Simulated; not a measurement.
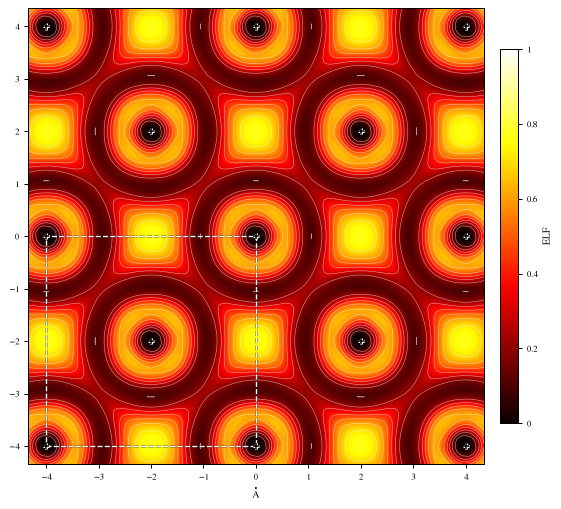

The electron localisation function on a plane through atoms (crosses mark nuclei in the plane).

These are results of DFT, PBE, plane waves (420 eV) with PAW, scalar-relativistic, not measurements.

Candidates:
A. Pt, a = 5.77 Å, b = 5.77 Å, c = 5.77 Å, α = 90.00°, β = 90.00°, γ = 90.00°. Space group Fd-3m; set up as Pt, diamond; a generated structure, not necessarily the stable one; a base cell at its own volume; spin-polarised.
B. Ti, a = 4.00 Å, b = 4.00 Å, c = 4.00 Å, α = 90.00°, β = 90.00°, γ = 90.00°. Space group Fm-3m; set up as Ti, fcc; a generated structure, not necessarily the stable one; changed on purpose from its base cell (volume × 0.92); computed pressure about 10 GPa in this cell; the program warned that a starting moment wasn't kept; spin-polarised, but the moments vanished.

Q: Which candidate gave the map?

A: Candidate B: Ti on the (001) plane of the conventional cell, which holds Ti. Ti–Ti (2.83 Å): the ELF is about 0.20 at the midpoint; no localised pair shows between them.

Of two timed runs behind this (PBE equation of state), the shorter took 2.4 s of wall time and the longer 17 s, on 2 threads of Arm Neoverse V1 or Arm Neoverse V2. The hosts were shared with other jobs. The program was a development build.
